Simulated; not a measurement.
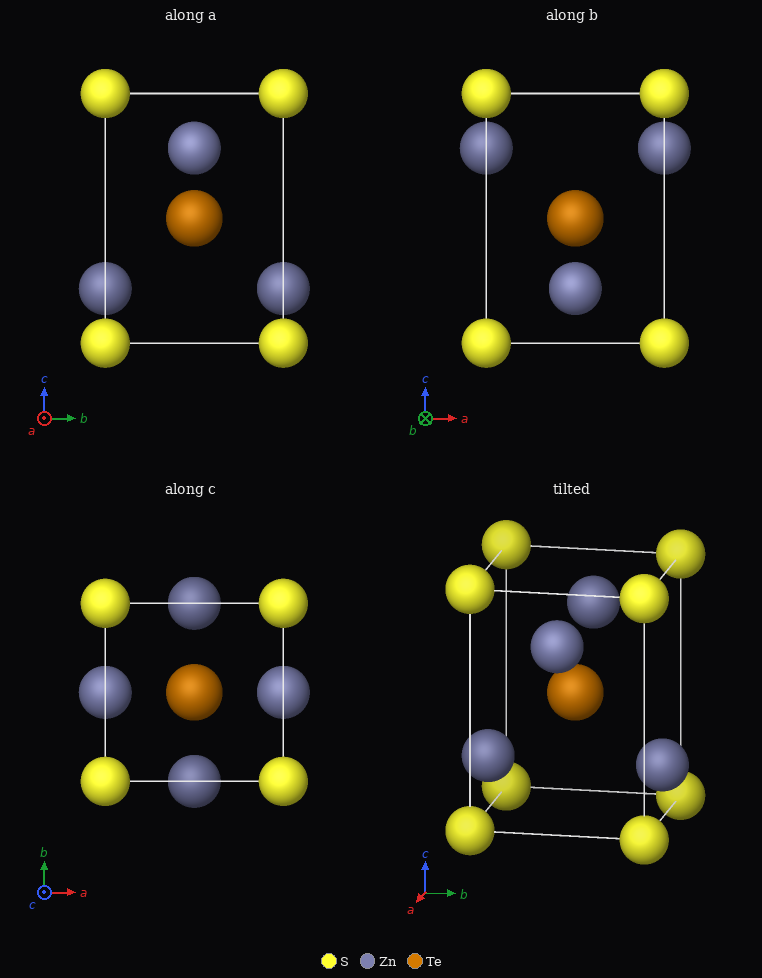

This spheres-only model is shown along the a axis, along the b axis, along the c axis and slightly off an axis. The box is the conventional unit cell; atoms on or close to its faces, edges and corners are drawn wherever they repeat.

Lattice parameters: a = 4.0825 Å, b = 4.0825 Å, c = 5.7243 Å, α = 90.000°, β = 90.000°, γ = 90.000°.

Record the structure as a CIF with its space group and independent sites, with free fractional coordinates to two decimals.

```cif
data_structure
_symmetry_space_group_name_H-M 'P -4 m 2'
_symmetry_Int_Tables_number 115
_cell_length_a 4.0825
_cell_length_b 4.0825
_cell_length_c 5.7243
_cell_angle_alpha 90.000
_cell_angle_beta 90.000
_cell_angle_gamma 90.000
_cell_volume 95.40
loop_
_atom_site_label
_atom_site_type_symbol
_atom_site_symmetry_multiplicity
_atom_site_Wyckoff_symbol
_atom_site_fract_x
_atom_site_fract_y
_atom_site_fract_z
_atom_site_occupancy
S1 S 1 a 0.00 0.00 0.00 1
Zn1 Zn 2 g 0.00 0.50 0.78 1
Te1 Te 1 c 0.50 0.50 0.50 1
```

The initial geometry was a structure type filled with these elements by a generator (whether the compound takes this form wasn't checked). Earlier steps of the study may have refined or changed the cell and positions. It went into a calculation with the program.
